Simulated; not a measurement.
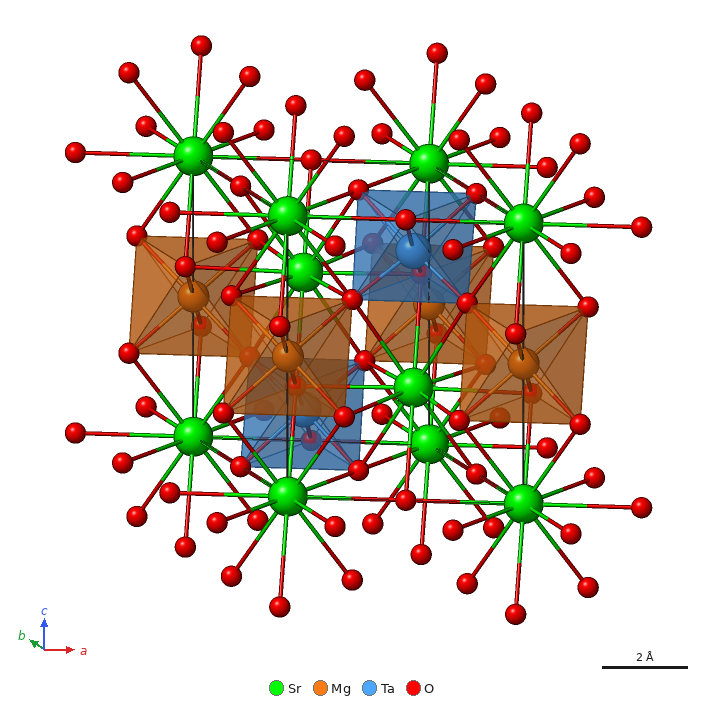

Shown here is a polyhedral view of the crystal, taken slightly off an axis. The conventional unit cell is outlined; an atom on or near a face, edge or corner is repeated at each equivalent position. A few atoms beyond the faces are included. Cell: a = 5.62 Å, b = 5.62 Å, c = 6.91 Å, α = 90.00°, β = 90.00°, γ = 120.00°.

The geometry is that of a generated cell, made by putting these elements into a known structure type (the compound may or may not exist in this form), without relaxation. A calculation with the program used it as input.

Describe the arrangement of the atoms.

Answer. Formula: Sr₃MgTa₂O₉. Its lattice is primitive hexagonal, its space group P-3m1 (No. 164). The cell comprises 1 formula unit: 3 Sr, 1 Mg, 2 Ta, 9 O. The polyhedra are MgO6 octahedra and TaO6 octahedra; they share corners. Sr is linked to twelve O in a cuboctahedral arrangement at about 2.8 Å. Mg sits among six O in an octahedral arrangement at about 2.1 Å. Each Ta has six O in a distorted octahedral arrangement at about 1.9 to 2.0 Å. O takes two kinds of site: 3e with four Sr and two Ta in a distorted octahedral arrangement (about 2.8 Å to Sr, 2.0 Å to Ta); 6i with four Sr, one Mg and one Ta in a distorted octahedral arrangement (about 2.8 Å to Sr, 2.1 Å to Mg, 1.9 Å to Ta). The bonds build a three-dimensional framework.

Computational set-up: unnamed code, DFT, PAW plane waves, r2SCAN, a basis cut at 500 eV, k-point mesh 5×5×4, Gaussian smearing of 0.28 eV, no spin polarisation.

What is the electronic character?

Answer. An insulator at this level, with a gap of 4.06 eV on the k-mesh.

What are the atomic charges by Bader's partition?

Answer. Sr +1.64 e; Mg +1.76 e; Ta +2.98 e; O -1.41 e.

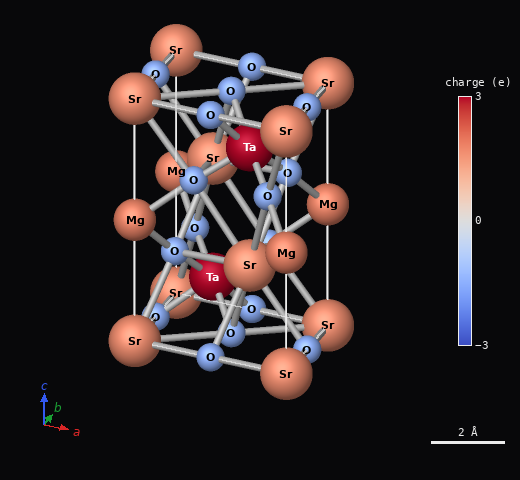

The atoms coloured by those charges. The run's cell of 15 atoms is drawn.

Do the forces and the stress vanish for this geometry?

Answer. No. The largest force is 1.22 eV/Å, on O. The pressure is 5.7 GPa, so the cell would expand.

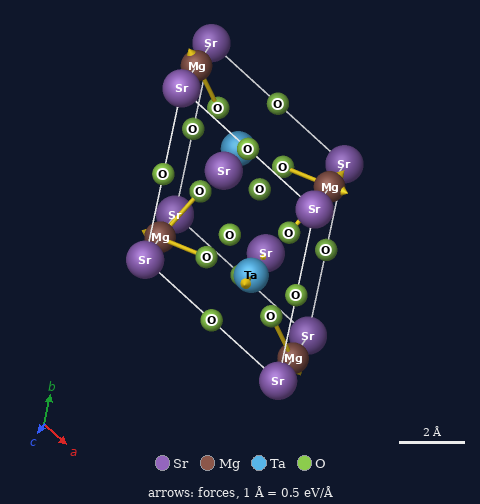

The forces as arrows. The run's cell of 15 atoms is drawn.

Time and hardware: the run behind this (15 atoms in its input) took 2.5 min on one thread (processor not recorded). The program was a development build.
